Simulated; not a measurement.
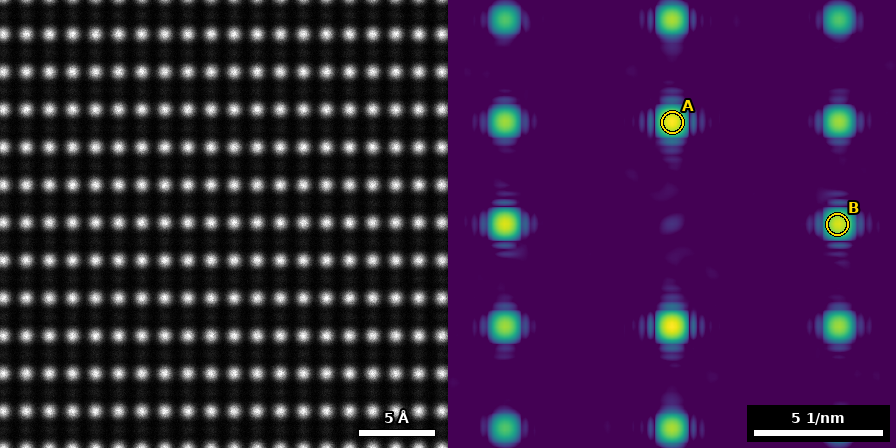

Z-contrast image of CuO (Fm-3m, No. 225) along [211]. The image is simulated as a sum over atoms of Z^1.8, blurred by a 0.73 Å probe (no channelling). Shot noise was added. Structure used: the end point of a relaxation (final pressure about -11 GPa) with the program, DFT, PAW plane waves, pbe+U; the starting structure was generated, so it need not be a known form of this composition.

The right panel is the modulus of the image's Fourier transform on a logarithmic scale.

a = 4.373 Å, b = 4.373 Å, c = 4.373 Å, α = 90.00°, β = 90.00°, γ = 90.00°

### Index the marked spots and give their plane spacings (the zone axis points at the viewer; indices equivalent by symmetry, or all signs reversed, are as good).

A: (1 -1 -1), d = 2.52 Å; B: (0 -2 2), d = 1.55 Å. A and B enclose 90°, and every spot obeys the zone law hu + kv + lw = 0 for [211].

Time and hardware: the run behind this (4 atoms in its input) took 29 s of wall time on 2 threads of Intel Xeon Platinum 8488C (Sapphire Rapids), with a peak memory of 0.52 GiB. The host was shared, so the time is rough. The program was a development build.
